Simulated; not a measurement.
Geometry relaxation of Mo (part 1 of 2)

The run: geometry relaxation of Mo (Fd-3m, 2 atoms in the cell). Method and program: DFT, PBE, PAW with the program's default frozen-core files, scalar-relativistic, no spin polarisation.

The structure was built on a prototype by a generator; it need not be a known phase. Its volume is 0.90 times that of the source entry. It belongs to a series of runs on one base structure; here: diamond relaxed under pressure, PAW files.

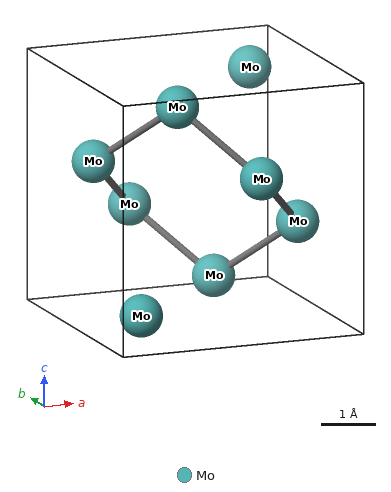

Figure 1. The structure as given in the input (ball-and-stick view of the cell 4 times as large as that of the calculation, set on its symmetry axes, seen slightly off an axis). Near neighbours in the crystal (not all of them lie inside the picture): Mo has 4 Mo at 2.10 Å.

### Summary

- outcome: converged
- space group (tolerance 0.01 Å): Fd-3m (227)
- electrons treated: 28
- free energy: −9904.2225 eV
- Fermi energy: 21.276 eV
- pressure: 100.01 GPa
- final volume: 30.63 Å³
- largest force (length of the vector) at the end: under 0.001 eV/Å
- final cell: a = 3.512 Å, b = 3.512 Å, c = 3.512 Å, α = 60.00°, β = 60.00°, γ = 60.00°
- hardware: 1 thread of Intel Xeon (Granite Rapids), 64 GiB of memory available, shared host
- wall time: 6.5 s
- peak memory: 0.37 GiB

### Notes

The cell was relaxed to the target pressure of the input; what is minimised is then the enthalpy E + pV.

### Input
```yaml
crystal:
  lattice:
    - [0.0, 2.4228343997, 2.4228343997]
    - [2.4228343997, 0.0, 2.4228343997]
    - [2.4228343997, 2.4228343997, 0.0]
  atoms:
    - { symbol: Mo, position: [-0.125, -0.125, -0.125] }
    - { symbol: Mo, position: [0.125, 0.125, 0.125] }
kpoints:
  mp_grid: { grid: [13, 13, 13] }
scf:
  occupations: { method: fermi_dirac, width: 0.08 }
hamiltonian:
  xc: pbe
  pseudopotentials: { kind: paw }
output:
  forces: true
  stress: true
  eigenvalues: true
  write_density: true
  write_potential: true
  elf: true
  volumetric_format: npy
relax:
  f_tol: 0.005
  max_steps: 40
  cell: { p_target: 100.0, stress_tol: 0.05 }
```

Command:
```bash
dft run input.yaml --threads 1 --pin off --max-ram 3584MiB --backend cpu --events-out ev --progress --plain --runs-dir out
```

### Log
```
Engine: dft, x86_64-unknown-linux-gnu
Pseudopotentials: kind: paw
Pseudopotential: Mo, paw, valence charge 14, recommended cutoff 420 eV (normal), Mo.paw
Functional definition: PBE
  parameter kappa = 0.804
  parameter beta = 0.06672455060314922
  exchange = pbe_x(kappa = kappa, mu = beta*pi^2/3)
  correlation = pbe_c(beta = beta)
Crystal: 2 atoms, lattice volume = 28.445 Å³
Basis set: ecut = 420 eV, 537 PW (Γ), exchange–correlation on 48×48×48 points (8 copies of the dense FFT grid, shifted against one another)
Bands: 18, of which v1, the nominal top of the filled ones, is band 14 counted from 1 (13 counted from 0)
Symmetry: 48 space group operations
Space group: Fd-3m (ITA 227), of the structure as read, at distance tolerance 3.1e-5 Å
k-points: 84 of 2197
Non-local potential: Mo, projectors of the file, l = 0: 3, l = 1: 2, l = 2: 2, l = 3: 1
PAW form: soft (Blöchl's): semilocal exchange-correlation on the pseudo side does not see the compensation charge
PAW one-centre angular grid: Mo, 590 points (default); XC on 64 Gauss nodes
Initial density: superposition of atomic densities (neutral atoms: chi_scale 0, normalization atom), corrected by the library's trained network
Initial wavefunctions: pseudopotential atomic-orbital guess
Functional: x = pbe(κ = 0.804, μ = 0.2195149727645171), c = pbe(β = 0.06672455060314922)
SCF iter   1: F=—  HF=-9902.587819 eV  |F-HF|=—  |Δ(HF+E_count)|=         —  Δρ=1.66e-2  dr2=2.46e-2  ethr=1.77e-3  ⟨swp⟩=5.2  Hψ=7228  notcnv=0
preconditioner: auto → Kerker (q_TF=auto, 2.721 Å⁻¹)  [metal: Δε(μ)=0.055 eV  Ē_g=6.210 eV  σ=0.080 eV  W_gap=0.17  n_scr=14 (ndim 8)  ℏωp=24.1 eV  f_vac=0.000  D(μ)=1.41/eV (n_scr^D=14)]
SCF iter   2: F=—  HF=-9902.602700 eV  |F-HF|=—  |Δ(HF+E_count)|=   1.49e-2  Δρ=9.65e-3  dr2=9.46e-3  ethr=8.77e-5  ⟨swp⟩=1.0  Hψ=2184  notcnv=0
SCF iter   3: F=—  HF=-9902.606831 eV  |F-HF|=—  |Δ(HF+E_count)|=   4.13e-3  Δρ=1.01e-3  dr2=3.69e-4  ethr=3.38e-5  ⟨swp⟩=2.2  Hψ=1955  notcnv=0
SCF iter   4: F=—  HF=-9902.606807 eV  |F-HF|=—  |Δ(HF+E_count)|=   2.36e-5  Δρ=2.31e-4  dr2=8.01e-6  ethr=1.32e-6  ⟨swp⟩=2.0  Hψ=2049  notcnv=0
SCF iter   5: F=—  HF=-9902.606798 eV  |F-HF|=—  |Δ(HF+E_count)|=   9.25e-6  Δρ=7.07e-5  dr2=1.16e-6  ethr=2.86e-8  ⟨swp⟩=2.0  Hψ=2472  notcnv=0
SCF iter   6: F=—  HF=-9902.606799 eV  |F-HF|=—  |Δ(HF+E_count)|=   4.53e-7  Δρ=2.35e-5  dr2=1.35e-7  ethr=4.14e-9  ⟨swp⟩=2.4  Hψ=2003  notcnv=0
SCF iter   7: F=-9902.606799 eV  HF=-9902.606799 eV  |F-HF|=6.15e-10  |Δ(HF+E_count)|=   6.26e-8  Δρ=4.42e-6  dr2=5.06e-9  ethr=3.57e-10  ⟨swp⟩=7.8  Hψ=8351  notcnv=0
SCF 1 converged in 7 iterations: F = -9902.606799 eV  dr2 = 5.06e-9
  greatest PAW one-centre occupation: 0.999 electrons in one spin orbital (limit 2), on the Mo atom at site 1 (counted from 0), in its partial waves of l = 1
relax step   1: F+E_penalty+E_count = -9902.60679873 eV  Δ(F+E_penalty+E_count) = +0.000e0 eV  max|allowed force component| = 4.626e-17 eV/Å  Δτ_max = 0.0000 Å  P = +139.244 GPa  Ω = 28.445 Å³  (7 SCF iters, dr2 threshold 1.00e-7 eV, accepted)
Crystal: 2 atoms, lattice volume = 32.811 Å³
Basis set: ecut = 420 eV, 645 PW (Γ), exchange–correlation on 48×48×48 points (8 copies of the dense FFT grid, shifted against one another)
Initial density: handed on by an earlier stage of this run
Initial wavefunctions: those handed on with the density
iter 1 solved again at ethr=2.21e-4 eV; its pass at ethr=3.10e-3 eV (dr2=6.18e-2 eV) is discarded
SCF iter   1: F=—  HF=-9905.396765 eV  |F-HF|=—  |Δ(HF+E_count)|=         —  Δρ=1.16e-2  dr2=6.07e-2  ethr=2.21e-4  ⟨swp⟩=1.0  Hψ=9470  notcnv=0
preconditioner: auto → Kerker (q_TF=auto, 2.657 Å⁻¹)  [metal: Δε(μ)=0.009 eV  Ē_g=5.290 eV  σ=0.080 eV  W_gap=0.03  n_scr=14 (ndim 8)  ℏωp=22.5 eV  f_vac=0.000  D(μ)=2.07/eV (n_scr^D=14)]
SCF iter   2: F=—  HF=-9905.388137 eV  |F-HF|=—  |Δ(HF+E_count)|=   8.63e-3  Δρ=6.37e-3  dr2=2.05e-2  ethr=2.17e-4  ⟨swp⟩=1.0  Hψ=1512  notcnv=0
SCF iter   3: F=—  HF=-9905.382235 eV  |F-HF|=—  |Δ(HF+E_count)|=   5.90e-3  Δρ=1.21e-3  dr2=7.26e-4  ethr=7.33e-5  ⟨swp⟩=2.0  Hψ=2214  notcnv=0
SCF iter   4: F=—  HF=-9905.382154 eV  |F-HF|=—  |Δ(HF+E_count)|=   8.07e-5  Δρ=2.70e-4  dr2=1.62e-5  ethr=2.59e-6  ⟨swp⟩=2.0  Hψ=2001  notcnv=0
SCF iter   5: F=—  HF=-9905.382162 eV  |F-HF|=—  |Δ(HF+E_count)|=   7.88e-6  Δρ=5.94e-5  dr2=1.15e-6  ethr=5.78e-8  ⟨swp⟩=2.5  Hψ=2430  notcnv=0
SCF iter   6: F=-9905.382163 eV  HF=-9905.382163 eV  |F-HF|=1.20e-8  |Δ(HF+E_count)|=   4.65e-7  Δρ=7.53e-6  dr2=1.09e-8  ethr=7.14e-10  ⟨swp⟩=9.3  Hψ=10411  notcnv=0
SCF 2 converged in 6 iterations: F = -9905.382163 eV  dr2 = 1.09e-8
  greatest PAW one-centre occupation: 0.999 electrons in one spin orbital (limit 2), on the Mo atom at site 1 (counted from 0), in its partial waves of l = 0
relax step   2: F+E_penalty+E_count = -9905.38216259 eV  Δ(F+E_penalty+E_count) = -2.775e0 eV  max|allowed force component| = 6.476e-16 eV/Å  Δτ_max = 0.0000 Å  P = +71.992 GPa  Ω = 32.811 Å³  energy of the carried Pulay correction = -1.554e-3 eV  (6 SCF iters, dr2 threshold 2.00e-7 eV, accepted)
Crystal: 2 atoms, lattice volume = 30.840 Å³
Basis set: ecut = 420 eV, 609 PW (Γ), exchange–correlation on 48×48×48 points (8 copies of the dense FFT grid, shifted against one another)
iter 1 solved again at ethr=3.13e-5 eV; its pass at ethr=3.10e-3 eV (dr2=8.77e-3 eV) is discarded
SCF iter   1: F=—  HF=-9904.353688 eV  |F-HF|=—  |Δ(HF+E_count)|=         —  Δρ=4.72e-3  dr2=8.92e-3  ethr=3.13e-5  ⟨swp⟩=1.0  Hψ=9912  notcnv=0
preconditioner: auto → Kerker (q_TF=auto, 2.685 Å⁻¹)  [metal: Δε(μ)=0.038 eV  Ē_g=5.659 eV  σ=0.080 eV  W_gap=0.12  n_scr=14 (ndim 8)  ℏωp=23.2 eV  f_vac=0.000  D(μ)=1.72/eV (n_scr^D=14)]
SCF iter   2: F=—  HF=-9904.352455 eV  |F-HF|=—  |Δ(HF+E_count)|=   1.23e-3  Δρ=2.57e-3  dr2=2.96e-3  ethr=3.13e-5  ⟨swp⟩=1.0  Hψ=1519  notcnv=0
SCF iter   3: F=—  HF=-9904.351566 eV  |F-HF|=—  |Δ(HF+E_count)|=   8.88e-4  Δρ=4.99e-4  dr2=1.18e-4  ethr=1.06e-5  ⟨swp⟩=2.0  Hψ=2015  notcnv=0
SCF iter   4: F=—  HF=-9904.351539 eV  |F-HF|=—  |Δ(HF+E_count)|=   2.76e-5  Δρ=1.20e-4  dr2=2.87e-6  ethr=4.20e-7  ⟨swp⟩=2.0  Hψ=2020  notcnv=0
SCF iter   5: F=—  HF=-9904.351539 eV  |F-HF|=—  |Δ(HF+E_count)|=   6.11e-7  Δρ=2.60e-5  dr2=2.27e-7  ethr=1.02e-8  ⟨swp⟩=3.0  Hψ=2867  notcnv=0
SCF iter   6: F=-9904.351539 eV  HF=-9904.351539 eV  |F-HF|=1.91e-9  |Δ(HF+E_count)|=   6.19e-8  Δρ=3.39e-6  dr2=2.30e-9  ethr=7.14e-10  ⟨swp⟩=8.3  Hψ=8957  notcnv=0
SCF 3 converged in 6 iterations: F = -9904.351539 eV  dr2 = 2.30e-9
relax step   3: F+E_penalty+E_count = -9904.35153949 eV  Δ(F+E_penalty+E_count) = +1.031e0 eV  max|allowed force component| = 6.291e-16 eV/Å  Δτ_max = 0.0000 Å  P = +96.876 GPa  Ω = 30.840 Å³  energy of the carried Pulay correction = -8.805e-4 eV  (6 SCF iters, dr2 threshold 2.00e-7 eV, accepted)
Crystal: 2 atoms, lattice volume = 30.628 Å³
iter 1 solved again at ethr=4.31e-7 eV; its pass at ethr=3.10e-3 eV (dr2=1.21e-4 eV) is discarded
SCF iter   1: F=—  HF=-9904.221891 eV  |F-HF|=—  |Δ(HF+E_count)|=         —  Δρ=5.30e-4  dr2=1.13e-4  ethr=4.31e-7  ⟨swp⟩=2.0  Hψ=8843  notcnv=0
preconditioner: auto → Kerker (q_TF=auto, 2.688 Å⁻¹)  [metal: Δε(μ)=0.028 eV  Ē_g=5.707 eV  σ=0.080 eV  W_gap=0.09  n_scr=14 (ndim 8)  ℏωp=23.2 eV  f_vac=0.000  D(μ)=1.66/eV (n_scr^D=14)]
SCF iter   2: F=—  HF=-9904.221868 eV  |F-HF|=—  |Δ(HF+E_count)|=   2.34e-5  Δρ=2.84e-4  dr2=3.66e-5  ethr=4.03e-7  ⟨swp⟩=1.0  Hψ=1527  notcnv=0
SCF iter   3: F=—  HF=-9904.221857 eV  |F-HF|=—  |Δ(HF+E_count)|=   1.09e-5  Δρ=5.84e-5  dr2=1.70e-6  ethr=1.31e-7  ⟨swp⟩=2.0  Hψ=2015  notcnv=0
iter 4 did not close the SCF: its close was put off for the readings that it lacked (scf_convergence_deferred on its scf_iter line)
SCF iter   4: F=-9904.221856 eV  HF=-9904.221856 eV  |F-HF|=2.11e-8  |Δ(HF+E_count)|=   3.77e-7  Δρ=1.63e-5  dr2=6.16e-8  ethr=6.08e-9  ⟨swp⟩=2.0  Hψ=2016  notcnv=0
iter 5 did not close the SCF: its close was put off for the readings that it lacked (scf_convergence_deferred on its scf_iter line)
SCF iter   5: F=-9904.221856 eV  HF=-9904.221856 eV  |F-HF|=5.37e-10  |Δ(HF+E_count)|=   2.80e-9  Δρ=3.18e-6  dr2=3.10e-9  ethr=2.20e-10  ⟨swp⟩=3.0  Hψ=2907  notcnv=0
SCF iter   6: F=-9904.221856 eV  HF=-9904.221856 eV  |F-HF|=1.82e-11  |Δ(HF+E_count)|=   1.05e-9  Δρ=5.43e-7  dr2=9.17e-11  ethr=1.11e-11  ⟨swp⟩=4.9  Hψ=7684  notcnv=0
SCF 4 converged in 6 iterations: F = -9904.221856 eV  dr2 = 9.17e-11
relax step   4: F+E_penalty+E_count = -9904.22185626 eV  Δ(F+E_penalty+E_count) = +1.297e-1 eV  max|allowed force component| = 6.384e-16 eV/Å  Δτ_max = 0.0000 Å  P = +100.020 GPa  Ω = 30.628 Å³  energy of the carried Pulay correction = -8.058e-4 eV  (6 SCF iters, dr2 threshold 2.00e-7 eV, accepted)
Initial wavefunctions: pseudopotential atomic-orbital guess (no wavefunctions were taken with the density)
iter 1 solved again at ethr=3.65e-8 eV; its pass at ethr=3.10e-3 eV (dr2=1.02e-5 eV) is discarded
SCF iter   1: F=—  HF=-9904.222499 eV  |F-HF|=—  |Δ(HF+E_count)|=         —  Δρ=2.61e-4  dr2=1.06e-6  ethr=3.65e-8  ⟨swp⟩=3.2  Hψ=11462  notcnv=0
preconditioner: auto → Kerker (q_TF=auto, 2.688 Å⁻¹)  [metal: Δε(μ)=0.028 eV  Ē_g=5.708 eV  σ=0.080 eV  W_gap=0.09  n_scr=14 (ndim 8)  ℏωp=23.2 eV  f_vac=0.000  D(μ)=1.66/eV (n_scr^D=14)]
SCF iter   2: F=—  HF=-9904.222531 eV  |F-HF|=—  |Δ(HF+E_count)|=   3.28e-5  Δρ=1.34e-4  dr2=2.77e-7  ethr=3.77e-9  ⟨swp⟩=1.0  Hψ=1527  notcnv=0
SCF iter   3: F=—  HF=-9904.222546 eV  |F-HF|=—  |Δ(HF+E_count)|=   1.45e-5  Δρ=2.54e-6  dr2=4.39e-10  ethr=9.89e-10  ⟨swp⟩=3.0  Hψ=2683  notcnv=0
iter 4 did not close the SCF: its close was put off for the readings that it lacked (scf_convergence_deferred on its scf_iter line)
SCF iter   4: F=-9904.222546 eV  HF=-9904.222546 eV  |F-HF|=1.46e-11  |Δ(HF+E_count)|=  4.20e-10  Δρ=4.11e-7  dr2=1.82e-11  ethr=1.57e-12  ⟨swp⟩=2.0  Hψ=2026  notcnv=0
iter 5 did not close the SCF: its close was put off for the readings that it lacked (scf_convergence_deferred on its scf_iter line)
SCF iter   5: F=-9904.222546 eV  HF=-9904.222546 eV  |F-HF|=1.82e-12  |Δ(HF+E_count)|=  1.82e-11  Δρ=5.58e-8  dr2=1.05e-12  ethr=1.00e-12  ⟨swp⟩=1.0  Hψ=1512  notcnv=0
iter 6 did not close the SCF: its close was put off for the readings that it lacked (scf_convergence_deferred on its scf_iter line)
SCF iter   6: F=-9904.222546 eV  HF=-9904.222546 eV  |F-HF|=3.64e-12  |Δ(HF+E_count)|=  3.64e-12  Δρ=1.02e-8  dr2=3.44e-14  ethr=1.00e-12  ⟨swp⟩=1.0  Hψ=1512  notcnv=0
iter 7 did not close the SCF: its close was put off for the readings that it lacked (scf_convergence_deferred on its scf_iter line)
SCF iter   7: F=-9904.222546 eV  HF=-9904.222546 eV  |F-HF|=0.00e0  |Δ(HF+E_count)|=  3.64e-12  Δρ=2.92e-9  dr2=1.79e-15  ethr=1.00e-12  ⟨swp⟩=1.0  Hψ=1512  notcnv=0
SCF iter   8: F=-9904.222546 eV  HF=-9904.222546 eV  |F-HF|=0.00e0  |Δ(HF+E_count)|=    0.00e0  Δρ=6.67e-10  dr2=1.20e-16  ethr=1.00e-12  ⟨swp⟩=2.6  Hψ=4490  notcnv=0
SCF 5 converged in 8 iterations: F = -9904.222546 eV  dr2 = 1.20e-16
relax step   5: F+E_penalty+E_count = -9904.22254597 eV  Δ(F+E_penalty+E_count) = -6.897e-4 eV  max|allowed force component| = 6.846e-16 eV/Å  Δτ_max = 0.0000 Å  P = +100.006 GPa  Ω = 30.628 Å³  stress off target by 6.49e-3 GPa  SCF on the basis re-selected at this cell (its energy is not comparable with the rows above)  (8 SCF iters)
```

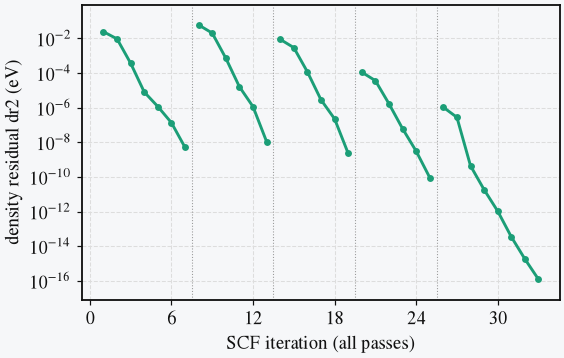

Figure 2. Convergence of the self-consistent field: density residual dr2 against the SCF iteration. The dotted lines part the SCF passes of the relaxation: geometry steps, rejected trials and re-solves on a re-selected basis. The 5 passes take 6 to 8 iterations each, 33 in all.
